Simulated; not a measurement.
## Electronic structure of Al₂O₃ in real space

The calculation's input:

```
crystal:
  lattice:
    - [2.7325554503, 0.0, 0.0]
    - [0.0, 3.3314743971, 0.0]
    - [0.0, 0.0, 6.9317472225]
  atoms:
    - { symbol: Al, position: [0.7431737629, 0.8589815844, 0.8232046865] }
    - { symbol: Al, position: [0.7431297378, 0.8144002441, 0.2928108776] }
    - { symbol: Al, position: [0.2431738738, 0.3589852027, 0.5544747863] }
    - { symbol: Al, position: [0.2431293815, 0.3144074238, 0.0848504163] }
    - { symbol: O, position: [0.2431348661, 0.7924506357, 0.4322075961] }
    - { symbol: O, position: [0.2430905455, 0.8114149397, 0.1068690667] }
    - { symbol: O, position: [0.7431743534, 0.1510764201, 0.6198955929] }
    - { symbol: O, position: [0.243169704, 0.6510957635, 0.7577627618] }
    - { symbol: O, position: [0.7431315997, 0.2924769076, 0.945446643] }
    - { symbol: O, position: [-0.2569078246, 0.3114108784, 0.2707775728] }
kpoints:
  mp_grid: { grid: [11, 9, 5] }
scf:
  occupations: { method: fermi_dirac, width: 0.02 }
hamiltonian:
  xc: pbe
  pseudopotentials: { kind: paw, frozen_core: stored }
output:
  forces: true
  stress: true
  populations: true
  efg: { quadrupole_moments_barn: { Al: 0.1466, O: -0.02558 } }
  write_density: true
  write_potential: true
  elf: true
  volumetric_format: npy
relax:
  f_tol: 0.02
  max_steps: 60
```

Launched as:

```sh
dft run input.yaml --threads 4 --pin off --max-ram 8192MiB --backend cpu --events-out ev --progress --plain --runs-dir out
```

Below, planes, directions and counts refer to the conventional cell (a = 2.73 Å, b = 6.93 Å, c = 3.33 Å, α = 90.00°, β = 90.00°, γ = 90.00°).

The fields are those of the relaxed geometry.

Space group Pmn2₁; computed pressure about 154 GPa in this cell.

Theory: DFT, PBE, plane-wave PAW, default files, scalar-relativistic, frozen cores.

Core electrons are frozen (PAW), and the valence fields are smoothed inside the atomic spheres.

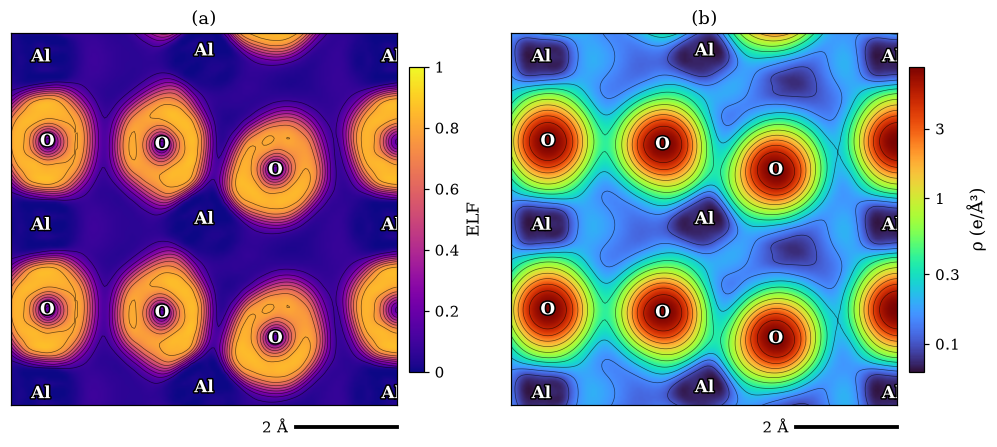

Figure 1. (a) electron localisation function; (b) valence electron density on the (100) plane of the conventional cell.

> Interpret the plot.

The section cuts through Al and O sites. Al–O (1.68 Å): ρ is about 0.88 e/Å³ halfway; the ELF peaks at about 0.85 in the valence shell of O, 0.7 Å from its nucleus, and is about 0.80 at the midpoint. Al–O (1.72 Å): ρ at the midpoint is about 0.81 e/Å³; the ELF peaks at about 0.85 in the valence shell of O, 0.6 Å from its nucleus, and is about 0.80 at the midpoint. Between the atoms the lowest density in this plane is 0.08 e/Å³.

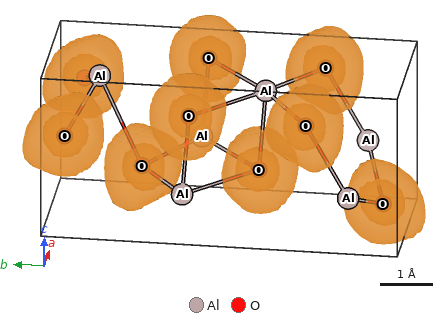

Figure 2. Isosurface of the ELF at 0.75 (orange), seen at an oblique angle. Only the valence region is drawn (cores and ρ < 0.01 e/Å³ removed). Sticks mark near contacts.

> Where are the electrons localised?

The ELF exceeds this value in six regions on O in which the atom's valence shell and bonds are merged, counted in one cell of 10 atoms. Any copies at cell faces, edges or corners count once. Along the contacts the grid gives the following. Al–O (1.61 Å): the ELF peaks at about 0.85 in the valence shell of O, 0.6 Å from its nucleus, and is about 0.85 at the midpoint. Al–O (1.66 Å): the ELF peaks at about 0.85 in the valence shell of O, 0.7 Å from its nucleus, and is about 0.80 at the midpoint.

> Does the calculation give a band gap?

It is gapped, with a Kohn–Sham gap of 6.1 eV on the k-point mesh, an upper bound to the gap of this method.

The run behind this (10 atoms in its input) took 57 s of wall time on 4 threads of Intel Xeon Platinum 8259CL (Skylake/Cascade Lake), with a peak memory of 0.83 GiB. The host was shared, and the program was a development build.
